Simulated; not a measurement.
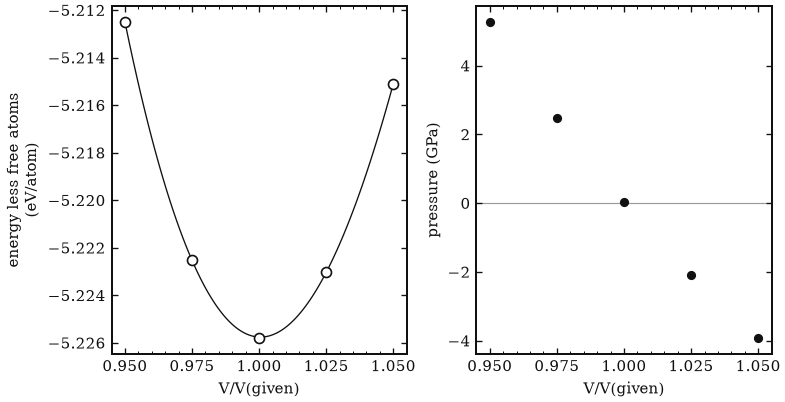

Plotted: energy less free atoms and pressure against V/V(given) for SnO, space group Fm-3m (No. 225) (cell built by us, not taken from a database).

Cell as given: a = 3.619 Å, b = 3.619 Å, c = 3.619 Å, α = 60.00°, β = 60.00°, γ = 60.00°; 2 atoms.

Method: periodic Kohn-Sham DFT of a crystal at fixed atoms, scaled to the stated factor times the given cell; pressure positive in compression, energy less spherical unpolarised free atoms. Level: PBE.

```
           setting              value
            method  all-electron LAPW
        relativity             scalar
            k mesh           14×14×14
       occupations        Fermi–Dirac
    smearing width            0.03 eV
basis error target       1 (meV/atom)
           nucleus           Gaussian
```

V(given) is 16.76 Å³/atom.

**Give the fitted equation-of-state parameters.**

A third-order Birch–Murnaghan fit gives V0 = 16.77 Å³/atom, B0 = 90.8 GPa and B′ = 4.3.

**Read off the course of the pressure.**

It falls from 5.272 GPa at V/V(given) 0.950 to −3.925 GPa at 1.050, and changes sign near 1.000.

Keep in mind: small gap, it may come from the mesh.

The computed values:

```json
{"V/V(given)": "0.950", "energy less free atoms (eV/atom)": "-5.2125", "pressure (GPa)": "5.272"}
{"V/V(given)": "0.975", "energy less free atoms (eV/atom)": "-5.2225", "pressure (GPa)": "2.490"}
{"V/V(given)": "1.000", "energy less free atoms (eV/atom)": "-5.2258", "pressure (GPa)": "0.038"}
{"V/V(given)": "1.025", "energy less free atoms (eV/atom)": "-5.2230", "pressure (GPa)": "-2.090"}
{"V/V(given)": "1.050", "energy less free atoms (eV/atom)": "-5.2151", "pressure (GPa)": "-3.925"}
```

Timing: 5 timed runs behind this (inputs of 2 atoms) took 16 to 21 s of wall time each (median 17 s), on one thread (processor not recorded). The program was a development build.
